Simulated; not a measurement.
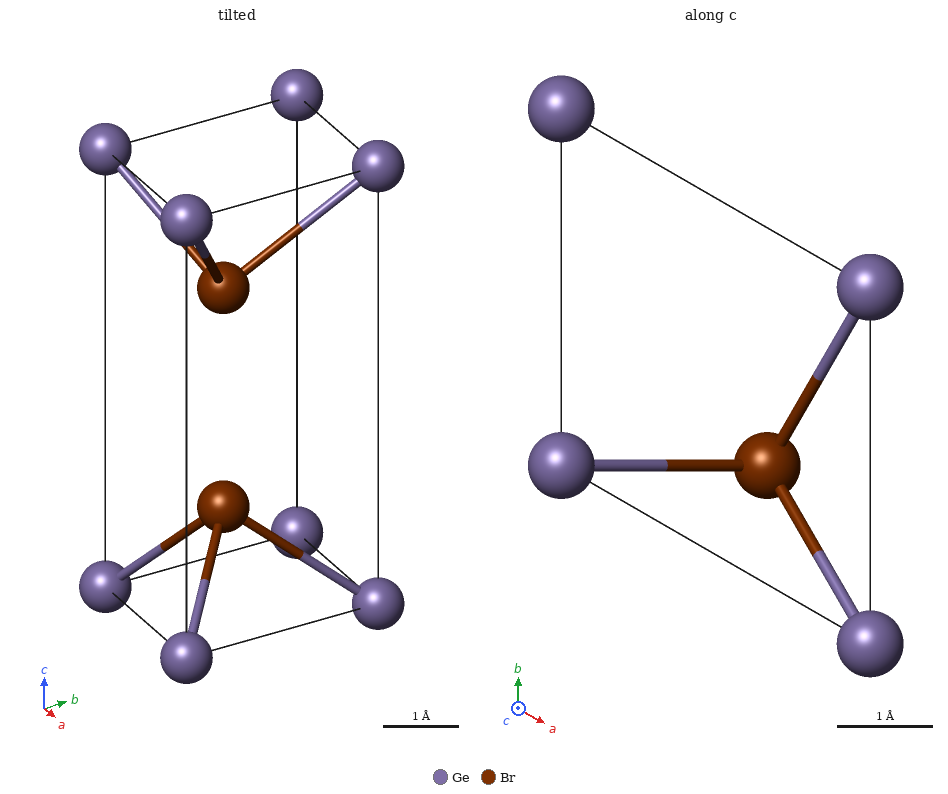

Structure drawing (ball-and-stick), viewed slightly off an axis and along the c axis. The outline marks the conventional unit cell. Cell: a = 3.75 Å, b = 3.75 Å, c = 6.08 Å, α = 90.00°, β = 90.00°, γ = 120.00°.

Shown is a generated cell, made by putting these elements into a known structure type (the compound may or may not exist in this form), as it stood before any relaxation. The program was used for an electronic-structure calculation on it.

> Describe the crystal.

Composition: GeBr2. Space group: P-6m2 (No. 187). Lattice: primitive hexagonal. One cell contains 1 Ge, 2 Br, 3 atoms in all. Ge is coordinated by six Br in a distorted trigonal prismatic arrangement at about 2.6 Å. Br bonds to three Ge in a trigonal pyramidal arrangement at about 2.6 Å. The contacts within bonding distance build GeBr2 layers parallel to (001).

Method used: unnamed code, DFT, PAW plane waves, PBE. It ran with a kinetic-energy cutoff of 420 eV, k-points about 0.26 Å⁻¹ apart, Fermi-Dirac smearing of 0.03 eV, no spin polarisation.

> Predict the gap.

A semiconductor at this level, with a gap of 1.74 eV on the k-mesh.

> State the Bader charges by element.

Ge +0.94 e; Br -0.47 e.

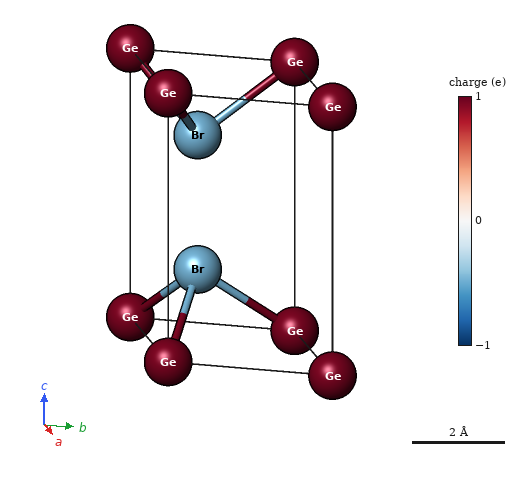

The atoms coloured by those charges. The run's cell of 3 atoms is drawn, so axes and origin can differ from the first picture.

> Does the calculation find this structure at rest?

No. The largest force is 1.74 eV/Å, on Br. The pressure is 16.3 GPa, so the cell would expand. The stress isn't hydrostatic: its largest component is 26.8 GPa in size.

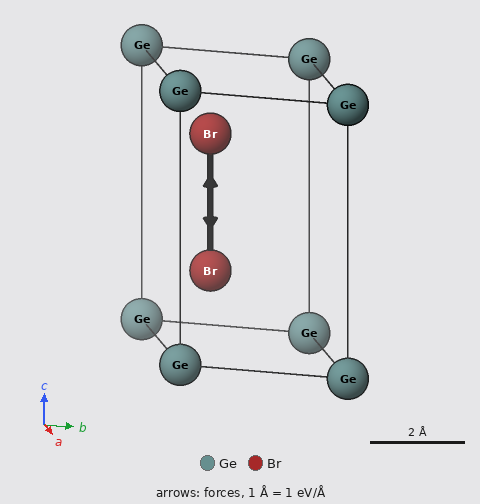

The forces as arrows. The run's cell of 3 atoms is drawn, so axes and origin can differ from the first picture.

Timing: the run behind this (3 atoms in its input) needed 18 s of wall time on one thread (processor not recorded). The program was a development build.
